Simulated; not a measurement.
# LiTa3O4: what the fields show

Input

```
crystal:
  lattice:
    - [2.8751621639, 0.0028579492, -0.0054005187]
    - [-0.0853199375, 2.9222425616, 0.0047131864]
    - [-0.3782945896, -0.4999809551, 10.8521738023]
  atoms:
    - { symbol: Li, position: [0.7950392501, 0.9809309545, 0.8597547464] }
    - { symbol: Ta, position: [0.6342748861, 0.0582844631, 0.3840727246] }
    - { symbol: Ta, position: [0.3435252218, 0.4395752243, 0.5978909321] }
    - { symbol: Ta, position: [0.0871184225, 0.5129526261, 0.086304383] }
    - { symbol: O, position: [0.8575197893, 0.9550500639, 0.6835700198] }
    - { symbol: O, position: [0.5952196005, 0.0221037092, 0.1435243223] }
    - { symbol: O, position: [0.5648999013, 0.489016464, 0.9487797872] }
    - { symbol: O, position: [0.1224029287, 0.5420864947, 0.2961030147] }
basis:
  ecutwfc: 420
kpoints:
  mp_grid: { grid: [10, 10, 4] }
  band_path:
    path:
      - [[0.0, 0.0, 0.0], [-0.5, 0.0, 0.0]]
      - [[0.0, 0.0, -0.5], [0.0, 0.0, 0.0], [0.0, -0.5, 0.0]]
      - [[0.5, -0.5, 0.5], [0.0, 0.0, 0.0], [0.0, -0.5, 0.5]]
      - [[0.5, -0.5, 0.0], [0.0, 0.0, 0.0], [-0.5, 0.0, 0.5]]
    npoints: 14
hamiltonian:
  xc: pbe
scf:
  occupations: { method: gaussian, width: 0.1 }
  n_extra_bands: 20
output:
  forces: true
  stress: true
  eigenvalues: true
  populations: true
  dos: { projected: true, de: 0.02, nscf_kmesh: { grid: [12, 12, 5] } }
  bader: true
  write_density: true
  write_potential: true
  elf: true
  volumetric_format: npy
```

Command:

```sh
dft run input.yaml --threads 1 --pin off --max-ram 2560MiB --backend cpu --events-out ev --progress --plain --runs-dir out
```

Below, planes, directions and counts refer to the conventional cell (a = 2.88 Å, b = 2.92 Å, c = 10.87 Å, α = 92.48°, β = 92.10°, γ = 91.62°).

Space group P1; a cell that goes back to a database of computed crystals (as listed there, or changed since), not necessarily the ambient phase; a generated structure, not necessarily the stable one.

Level of theory: DFT PBE, scalar-relativistic, plane waves, PAW.

In a PAW calculation such maps are meaningful between the atoms, not at the nuclei.

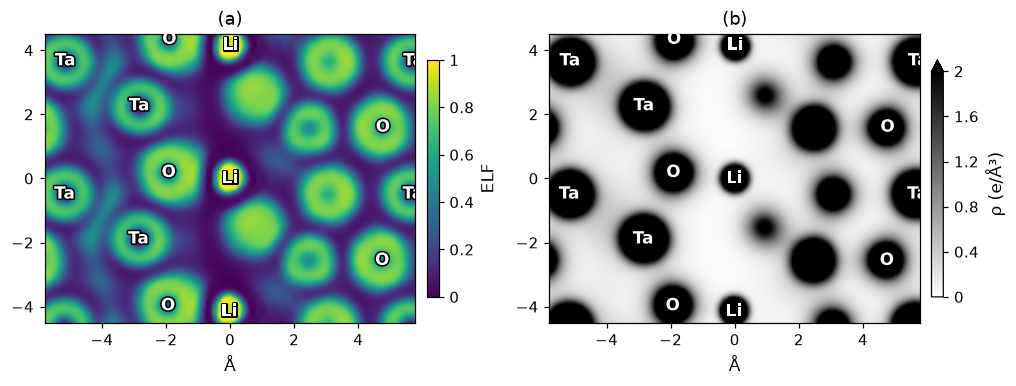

Figure 1. (a) electron localisation function; (b) valence charge density (pseudo) on the (110) plane of the conventional cell.

> What does the map show?

- Atoms in the plane: Li, Ta and O.
- Atoms just off the plane (Ta, 0.4 Å away and O, 0.3 Å away) can leave unmarked features too.
- Ta–Ta (2.70 Å): ρ is about 0.46 e/Å³ halfway; the ELF is about 0.40 at the midpoint.
- Li–O (1.93 Å): the density is about 0.4 e/Å³ at the midpoint; the ELF peaks at about 0.85 in the valence shell of O, 0.7 Å from its nucleus, and is about 0.60 at the midpoint.
- Between the atoms the lowest density in this plane is 0.02 e/Å³.
- The features right at Li and Ta lie inside the PAW spheres, where the map follows smoothed inner orbitals and isn't to be read closely.

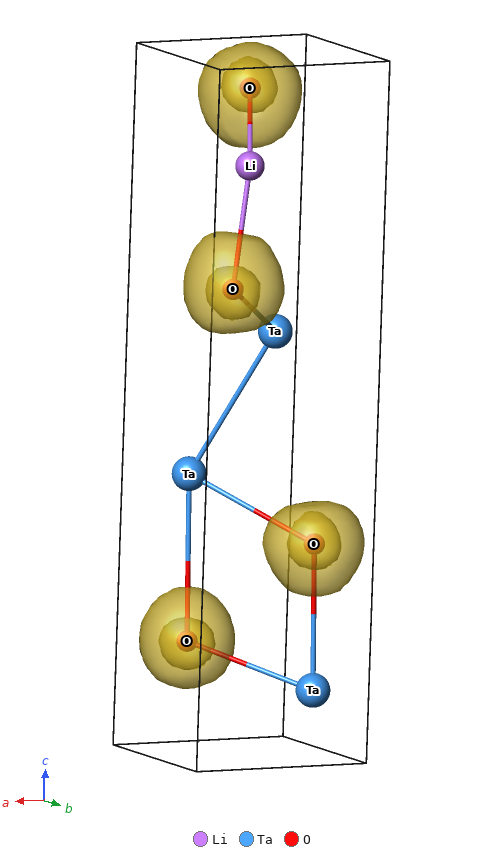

Figure 2. Isosurface of the ELF at 0.75 (yellow), seen at an oblique angle. Only the valence region is drawn (cores and ρ < 0.01 e/Å³ removed). Sticks mark near contacts.

> Describe the localisation domains.

The surface consists of four regions wrapped around O (the valence shell of each), counted in one cell of 8 atoms. Regions shared between cells count once. Along the contacts the grid gives the following. Li–O (1.89 Å): the ELF peaks at about 0.85 in the valence shell of O, 0.6 Å from its nucleus, and is about 0.55 at the midpoint. Ta–O (2.07 Å): the ELF peaks at about 0.80 in the valence shell of O, 0.6 Å from its nucleus, and drops to about 0.20 between the two atoms (no localised pair shows between them).

> Metal or insulator at this level of theory?

It has no gap at the Fermi level in this calculation; for some compounds with open d or f shells that is a failure of the functional, or of the magnetic order tried, and not a property.

> Which way does charge flow, and how much by Bader's partition?

Electrons move from Li and Ta towards O. Bader charges: Li +0.88, Ta +1.07 to +2.15 and O −1.34 to −1.27 e.

Time and hardware: the PBE single point behind this (8 atoms in its input) took 5.4 min (wall time) on one thread of Intel Xeon at 2.7 GHz, with a peak memory of 1.3 GiB. The host was shared, so the time is rough. The program was a development build.
